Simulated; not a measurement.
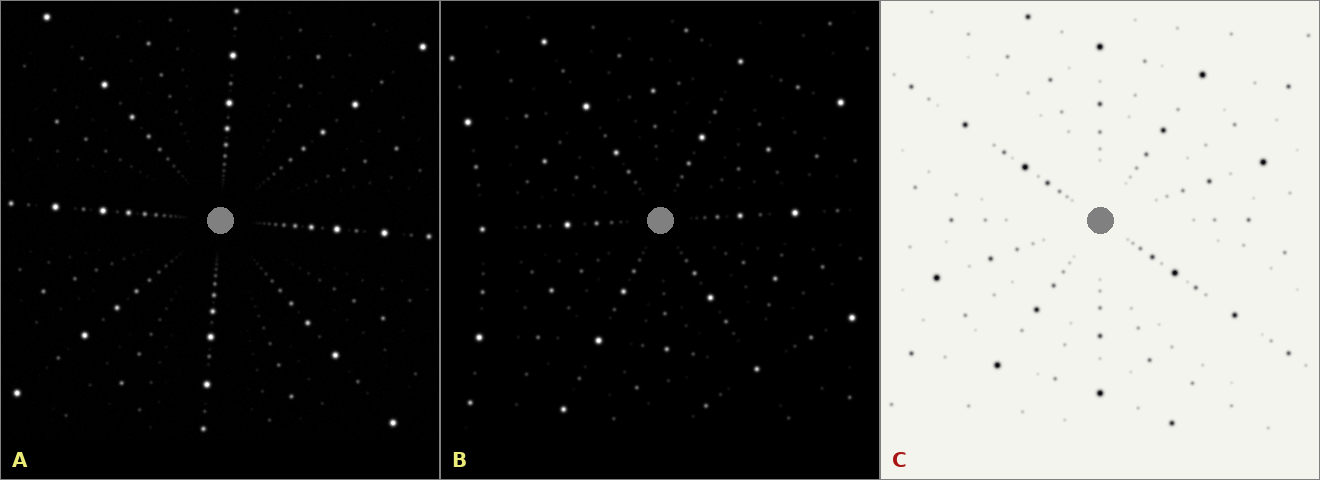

Simulated back-reflection Laue patterns (white X-rays, 0.45 to 2.2 Å, flat plate covering ±45° about the beam, kinematic intensities, seen from the source). Crystal: Sn, space group Pm-3m (No. 221), a = 3.174 Å. Structure: coordinates from a relaxation with DFT, BLYP, plane waves (420 eV) with PAW, scalar-relativistic; the starting structure was generated, so it need not be a known form of this composition.

The directions [001], [110], [111] point towards the source, in some order. Which is which?

Answer. A: [001], symmetry 4mm (a fourfold axis with mirror lines). B: [111], symmetry 3m (a threefold axis with three mirror lines). C: [110], symmetry 2mm (a twofold axis with two mirror lines). The Laue class is m-3m.

Time and hardware: the BLYP relaxation behind this needed 2.8 s of wall time on 2 threads (processor not recorded). The program was a development build.
